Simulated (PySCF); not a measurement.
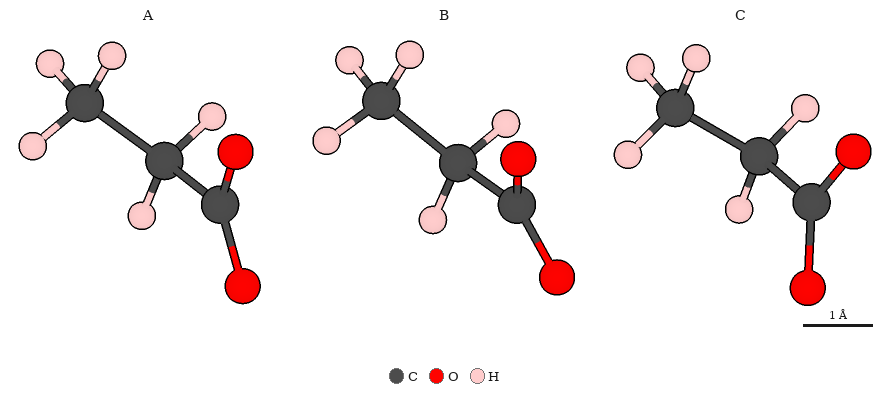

3 geometries from one relaxation of C₃H₅O₂ (charge −1), in shuffled order. A ball-and-stick model, seen from a free direction.

The start comes from GFN2-xTB. Its atoms were then displaced at random by about 0.01 Å.

All numbers below come from PBE0-D3(BJ)/def2-SVP geometry optimisation, gas phase (PySCF 2.14.0, density-fitted response routines). 

Put them in the order of the run, from the start to the converged end.

Answer. C, A, B. They are steps 0, 6, 14, at +0.162 eV, +0.016 eV relative to the last. An O atom moves most after the best rigid fit: 0.75 Å. By element the largest moves are O 0.75 Å, H 0.27 Å, C 0.13 Å. Near-neighbour distances that change, for instance: C–H 1.075 → 1.107 Å, C–C 1.500 → 1.518 Å, C–H 1.114 → 1.101 Å, C–O 1.238 → 1.249 Å. Bond angles that change, for instance: H–C–H 110.5° → 105.9°, C–C–C 109.8° → 113.7°, H–C–H 106.4° → 109.9°. Among other motions, groups turn about C–C by about 45°. After 14 geometry steps the energy has fallen by 0.162 eV.

Limits of the set-up: the basis has no diffuse functions, which an anion needs.

The PBE0-D3(BJ)/def2-SVP geometry optimisation behind this (10 atoms in its input) took 40 s of wall time on one thread of Intel Xeon Platinum 8488C, with a peak memory of 0.4 GiB. The host was shared, so the time is rough.
